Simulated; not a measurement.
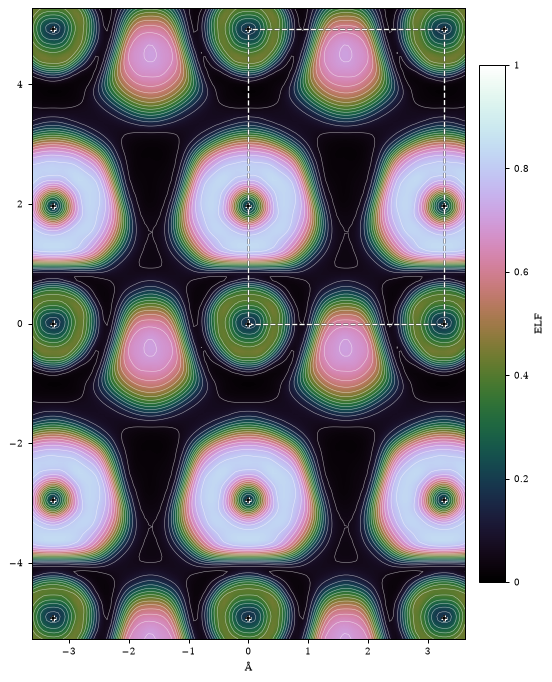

The electron localisation function on a plane through atoms (crosses mark nuclei in the plane).

Computed with DFT, LDA, plane waves, PAW.

Candidates:
A. CaI2, a = 4.47 Å, b = 4.47 Å, c = 6.97 Å, α = 90.00°, β = 90.00°, γ = 120.00°. Space group P-3m1; started from the 1T (CdI2) bulk prototype, which need not be the ambient phase.
B. MgO, a = 3.27 Å, b = 3.27 Å, c = 4.92 Å, α = 90.00°, β = 90.00°, γ = 120.00°. Space group P6₃mc; started from the wurtzite prototype, which need not be the ambient phase.

Which candidate gave the map?

Candidate B: MgO on the (010) plane of the conventional cell, which holds Mg and O. Mg–O (1.97 Å): the ELF peaks at about 0.85 in the valence shell of O, 0.7 Å from its nucleus, and is about 0.35 at the midpoint: a closed-shell, largely ionic contact.

Wall time of the runs: LDA single point (3 atoms), 6.4 s; LDA relaxation (4 atoms), 33 s. They ran on 2 threads of Arm Neoverse N1. The times give a sense of scale, and aren't a controlled comparison. The hosts were shared, so the times are rough. The program was a development build.
